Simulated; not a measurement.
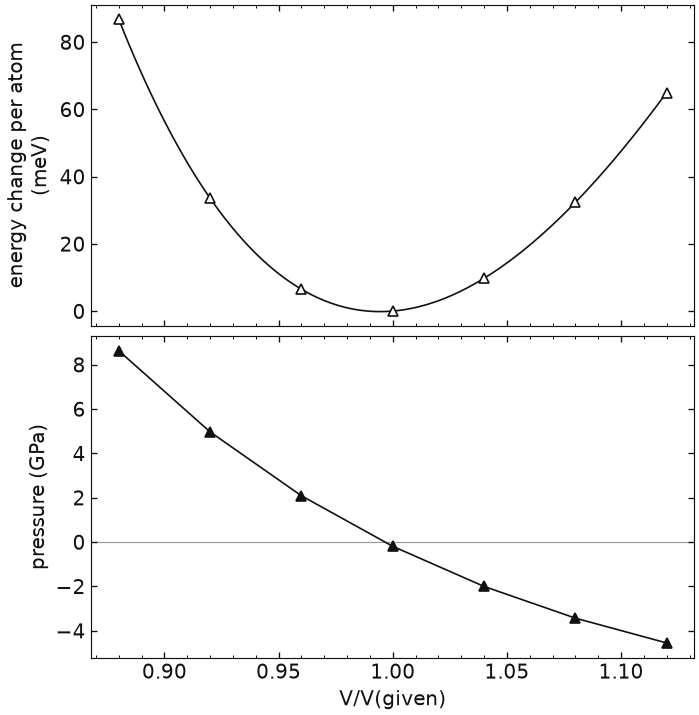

Energy change per atom and pressure against V/V(given) for Bi, space group Fm-3m (No. 225).

V(given) is 31.85 Å³/atom.

A third-order Birch–Murnaghan fit gives V0 = 31.67 Å³/atom, B0 = 52.2 GPa and B′ = 4.9. The energy change per atom is 86.74 meV at V/V(given) 0.88 and 65.03 meV at 1.12; the lowest computed point is at V/V(given) 1.00 (0.00 meV), and no other minimum shows. The pressure falls from 8.63 GPa at V/V(given) 0.88 to −4.55 GPa at 1.12, and changes sign near 1.00.

Computed with an electronic-structure code: plane-wave DFT, scalar-relativistic PAW made under PBE with cores redone for the functional, no dispersion; the given relaxed cell is scaled uniformly, energy at zero smearing counts from the unscaled cell, pressure at the given Fermi-Dirac smearing is positive in compression. Level: PBE, no spin polarisation.

wave cutoff 420 eV; smearing width 0.1 eV; k mesh 12×12×12.

Cell as given: a = 3.558 Å, b = 3.558 Å, c = 3.558 Å, α = 60.00°, β = 60.00°, γ = 60.00°; 1 atom.

Time and hardware: 7 timed runs behind this (PBE equation of state) needed 2.1 to 3.7 s of wall time each (median 2.4 s), on one thread of Intel Xeon Platinum 8259CL (Skylake/Cascade Lake). The hosts were shared with other jobs. The program was a development build.
